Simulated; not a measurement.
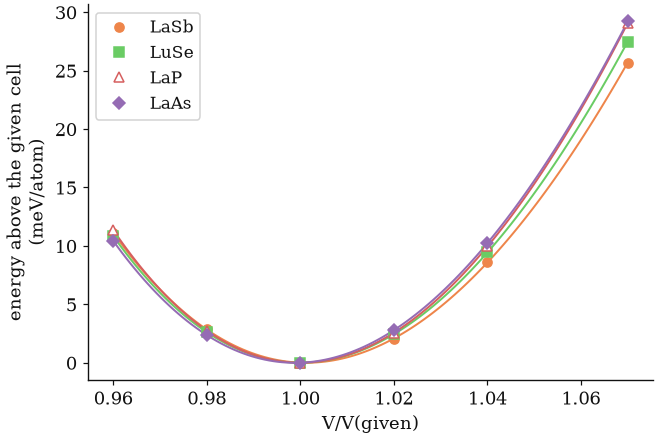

The picture above shows the energy above the given cell against V/V(given), with one curve for each compound, for LaAs, LaP, LaSb and LuSe (all in space group Fm-3m (No. 225)).

Computed with an electronic-structure code: plane-wave density functional theory, PAW datasets, Gaussian smearing 0.05 eV: equation of state, the given cell scaled in volume with shape and atoms relaxed at each volume (as far as symmetry leaves them free); third-order Birch-Murnaghan fit. Level: r2SCAN, no spin polarisation.

- PAW set: soft_2
- wave cutoff: 500 eV
- k mesh: 10×10×10

V(given) differs: LaSb 35.30 Å³/atom, LuSe 22.02 Å³/atom, LaP 27.98 Å³/atom, LaAs 29.85 Å³/atom.

Q: Order the curves by fitted bulk modulus, smallest first.

A: LaSb 55.4, LaAs 69.4, LaP 75.9, LuSe 91.8 GPa.

Timing: 24 of the runs behind this (r2SCAN single point; inputs of 2 atoms) took 0.99 to 16 s of wall time each (median 3.1 s), on 2 threads of various AMD EPYC and Intel Xeon processors. The hosts were shared with other jobs. The program was a development build.
